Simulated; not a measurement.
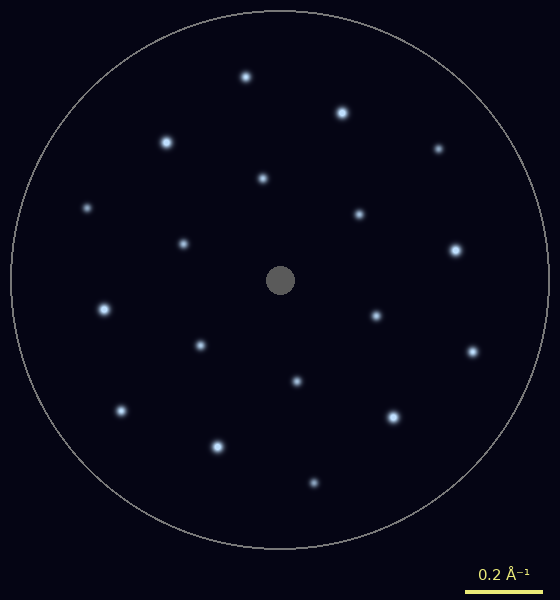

Simulated LEED pattern at 110 eV and normal incidence, from the upper face of a slab model. Spot positions follow from the surface net; brightness is a rough single-scattering estimate from the outer layers, good only for telling present from absent.

Q: Find the real-space surface cell from the pattern.

A: The spots form a hexagonal reciprocal net with shortest vectors 0.267 and 0.267 Å⁻¹ at 60.0°. The primitive real-space mesh has edges 4.32 and 4.32 Å at 60.0° (or its supplement) and area 16.1 Å².

The slab has composition InAs (2 atoms a cell, 0.6 Å thick). Structure: the end point of a relaxation with DFT, HSE06, plane waves, PAW; the starting structure was generated, so it need not be a known form of this composition.

```xyz
2
Lattice="4.3175 0.0000 0.0000 -2.1587 3.7391 0.0000 0.0000 0.0000 24.6000" Properties=species:S:1:pos:R:3 pbc="T T T"
In    0.0000    2.4927    7.9045
As    2.1587    1.2464    8.4955
```

Cost: the HSE06 relaxation behind this (2 atoms in its input) took 55 s of wall time on one NVIDIA H100 GPU, with 2 threads of AMD EPYC 7R13 (Zen 3). The host was shared, so the time is rough. The program was a development build.
